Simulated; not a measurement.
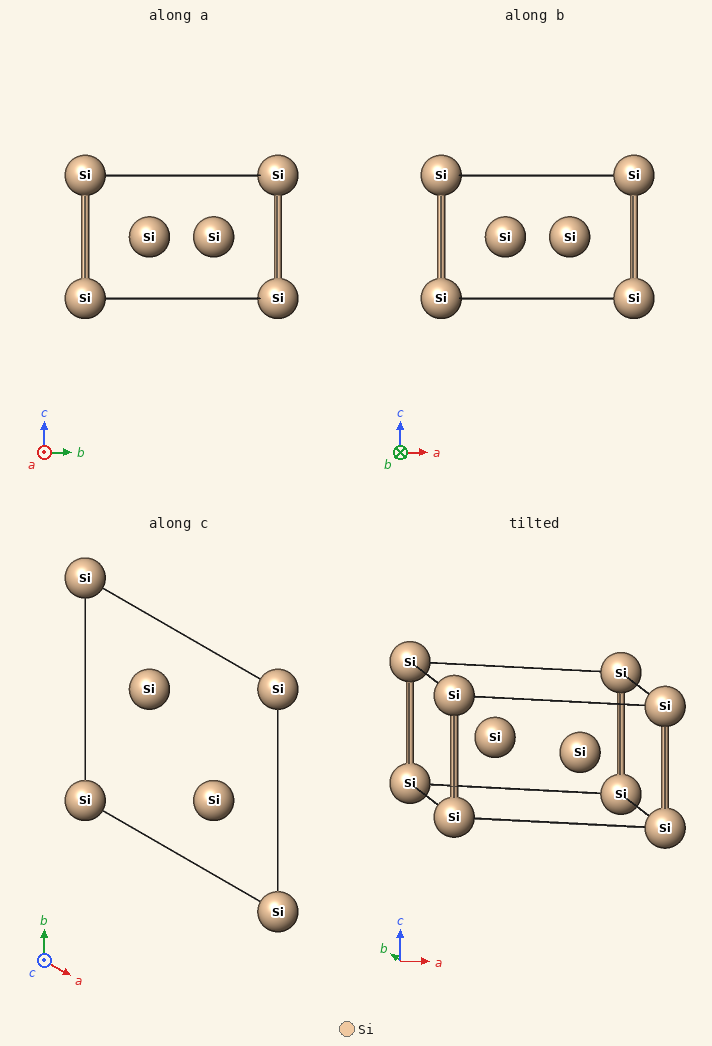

The crystal in a ball-and-stick representation, seen along the a axis, along the b axis, along the c axis and slightly off an axis. The lines enclose the conventional unit cell; boundary atoms appear with their images.

Lattice parameters: a = 4.642 Å, b = 4.642 Å, c = 2.570 Å, α = 90.00°, β = 90.00°, γ = 120.00°. Put a along x and b in the xy plane.

Question: Express the structure as a POSCAR file.

Answer:
```
Si
1.0
     4.642    0.000    0.000
    -2.321    4.020    0.000
     0.000    0.000    2.570
Si
3
Direct
  0.0000 0.0000 0.0000
  0.3333 0.6667 0.5000
  0.6667 0.3333 0.5000
```

It goes back to a structure type filled with this element by a generator (whether the element takes this form wasn't checked). Earlier steps of the study may have refined or changed the cell and positions. It was run through an electronic-structure code as a DFT input.

Time and hardware: the BLYP equation of state behind this (3 atoms in its input) took 2.2 s of wall time on 2 threads (processor not recorded). The program was a development build.
